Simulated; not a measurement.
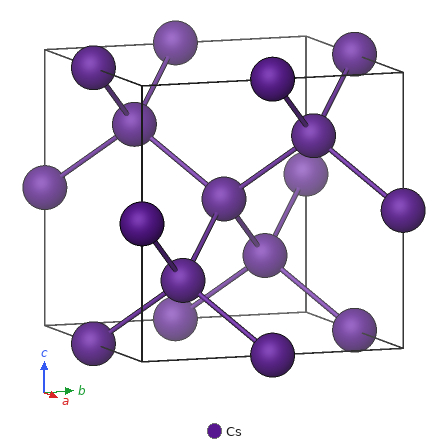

System: Cs, space group Fd-3m (No. 227). The picture shows the conventional cell.

Structure:
```
CELL_PARAMETERS angstrom
0.00000 5.30271 5.30271
5.30271 0.00000 5.30271
5.30271 5.30271 0.00000
ATOMIC_POSITIONS crystal
Cs 0.12500 0.12500 0.12500
Cs 0.87500 0.87500 0.87500
```

Calculation: plane-wave DFT, scalar-relativistic PAW made under PBE with cores redone for the functional, no dispersion; the given relaxed cell is scaled uniformly, energy at zero smearing counts from the unscaled cell, pressure at the given Fermi-Dirac smearing is positive in compression. Level: LDA, no spin polarisation.

| setting | value |
| --- | --- |
| wave cutoff | 420 eV |
| smearing width | 0.1 eV |
| k mesh | 6×6×6 |

V(given) is 149.11 Å³/atom; the printed pressures vanish at a volume slightly off the minimum of the energy fit, as a finite basis (Pulay stress) and smearing make them.

Predict the energy change per atom and pressure against V/V(given). The V/V(given) takes the values 0.88, 0.92, 0.96, 1.00, 1.04, 1.08, 1.12.

A third-order Birch–Murnaghan fit gives V0 = 157.16 Å³/atom, B0 = 0.89 GPa. The energy change per atom is 13.14 meV at V/V(given) 0.88 and 0.38 meV at 1.12; the lowest computed point is at V/V(given) 1.04 (−1.14 meV). The pressure falls from 0.17 GPa at V/V(given) 0.88 to −0.06 GPa at 1.12, and changes sign near 1.04.

```
V/V(given)  energy change per atom (meV)  pressure (GPa)
      0.88                         13.14            0.17
      0.92                          6.93            0.12
      0.96                          2.63            0.08
      1.00                          0.00            0.04
      1.04                         -1.14            0.00
      1.08                         -0.96           -0.03
      1.12                          0.38           -0.06
```

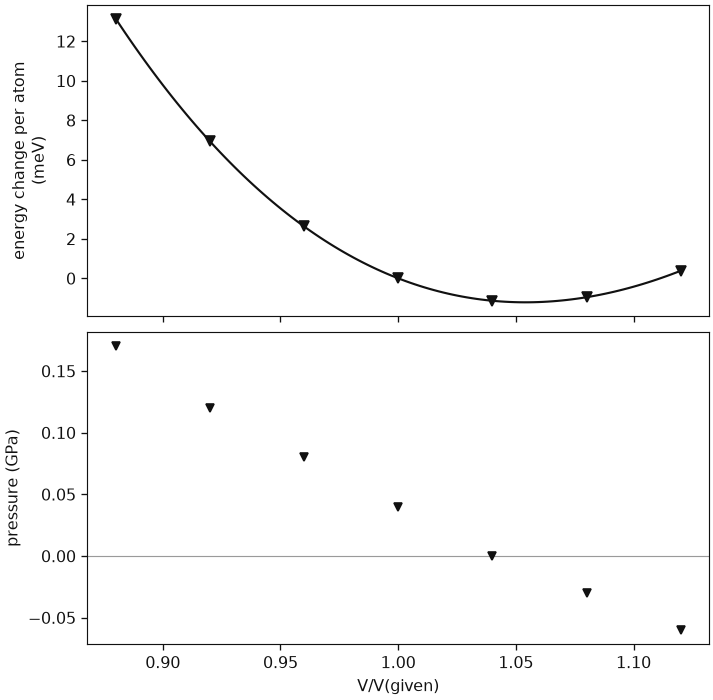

Cost: 7 timed runs behind this (inputs of 2 atoms) took 1.6 to 2.9 s of wall time each (median 2.1 s), on 2 threads of Arm Neoverse V1. The hosts were shared, so the times are rough. The program was a development build.
